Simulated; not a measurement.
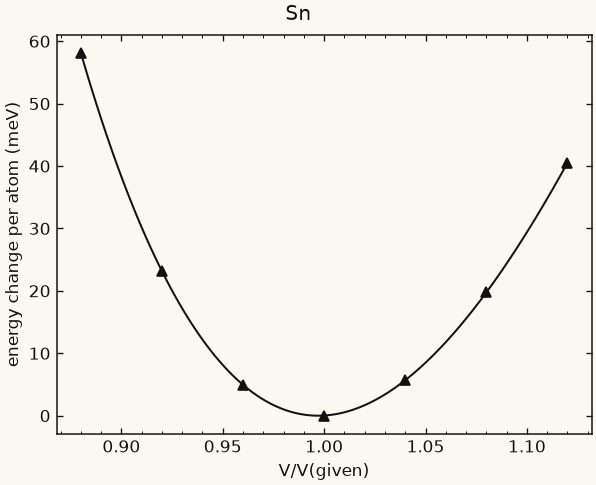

The picture above shows the energy change per atom against V/V(given) for Sn, space group P6/mmm (No. 191).

The given structure:
```xyz
3
Lattice="5.6970 0.0000 0.0000 -2.8485 4.9337 0.0000 0.0000 0.0000 3.3097" Properties=species:S:1:pos:R:3 pbc="T T T"
Sn    2.8485    4.9337    0.0000
Sn    0.0000    3.2892    1.6548
Sn    2.8485    1.6446    1.6548
```

Computed with an electronic-structure code: plane-wave DFT, scalar-relativistic PAW made under PBE with cores redone for the functional, no dispersion; the given relaxed cell is scaled uniformly, energy at zero smearing counts from the unscaled cell, pressure at the given Fermi-Dirac smearing is positive in compression. Level: BLYP, no spin polarisation.

| setting | value |
| --- | --- |
| wave cutoff | 420 eV |
| smearing width | 0.1 eV |
| k mesh | 7×7×11 |

V(given) is 31.01 Å³/atom.

From this curve and the settings, what does the calculation give for the pressure at the same points?

The pressure falls from 5.76 GPa at V/V(given) 0.88 to −3.00 GPa at 1.12, and changes sign near 1.00.

```csv
V/V(given),pressure (GPa)
0.88,5.76
0.92,3.36
0.96,1.46
1.00,-0.06
1.04,-1.27
1.08,-2.23
1.12,-3.00
```

Run times: 7 timed runs behind this (BLYP equation of state; inputs of 3 atoms) took 3.1 to 4.9 s of wall time each (median 4.2 s), on 2 threads of Intel Xeon Platinum 8488C (Sapphire Rapids). The hosts were shared, and the program was a development build.
